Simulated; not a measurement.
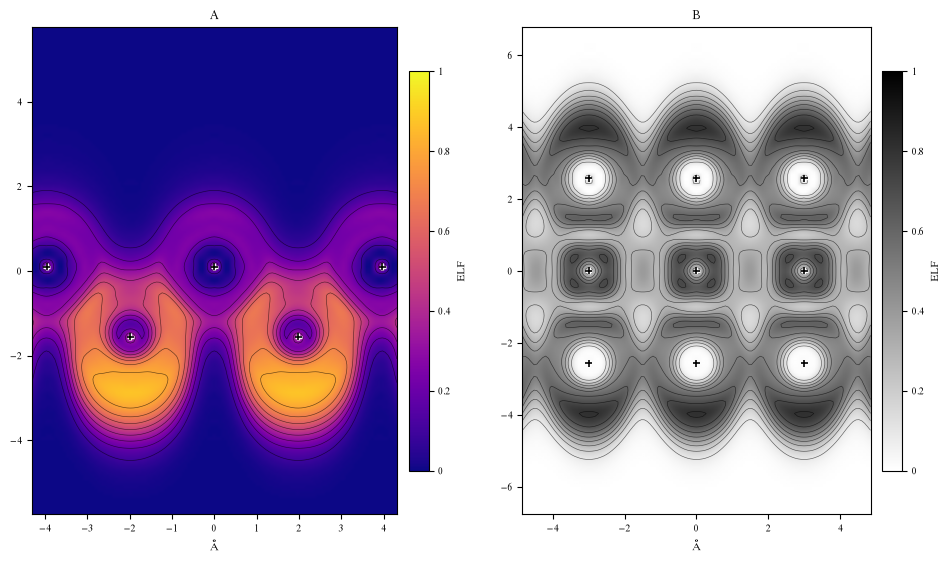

The ELF of 2 systems, each on a plane through atoms (crosses mark nuclei in the plane).

All numbers below come from DFT PBE, scalar-relativistic, plane waves, PAW.

System 1: Te$_{2}$Os, the (100) plane of the calculation cell, a cut from vacuum to vacuum. A structure generated by program, which may or may not match a known phase; spin-polarised.

```
Te Os
1.0
     2.99366    0.00000    0.00000
     0.00000    2.99366    0.00000
     0.00000    0.00000   34.59887
Te Os
2 1
Cartesian
  0.0000 0.0000 12.5718
  0.0000 0.0000 7.4280
  0.0000 0.0000 10.0001
```

System 2: Ga$_{2}$AsP, the (010) plane of the calculation cell, a cut from vacuum to vacuum. A structure generated by program, which may or may not match a known phase.

```
CELL_PARAMETERS angstrom
3.96479 0.00000 0.00000
0.00000 4.03543 0.00000
0.00000 0.00000 29.87288
ATOMIC_POSITIONS crystal
Ga 0.00000 0.50000 0.28782
Ga 0.50000 0.00000 0.28602
P 0.00000 0.00000 0.33663
As 0.50000 0.50000 0.23251
```

Match each panel to its system.

Answer. Panel A is system 2, Ga$_{2}$AsP: the plane holds Ga and As. Ga–As (2.58 Å): the ELF peaks at about 0.65 in the valence shell of As, 1.2 Å from its nucleus, and is about 0.65 at the midpoint. Panel B is system 1, Te$_{2}$Os: the plane holds Te and Os. Te–Os (2.57 Å): the ELF peaks at about 0.60 between the atoms.

Run times: of two timed runs behind this (PBE cell relaxation; inputs of 3 to 4 atoms), the shorter needed 10 min of wall time and the longer 12 min, on one thread of Intel Xeon at 2.5 GHz (Skylake/Cascade Lake). Launch command: `dft run input.yaml --threads 1 --pin off --max-ram 2560MiB --backend cpu --events-out ev --progress --plain --runs-dir out`. The hosts were shared, so the times are rough. The program was a development build.
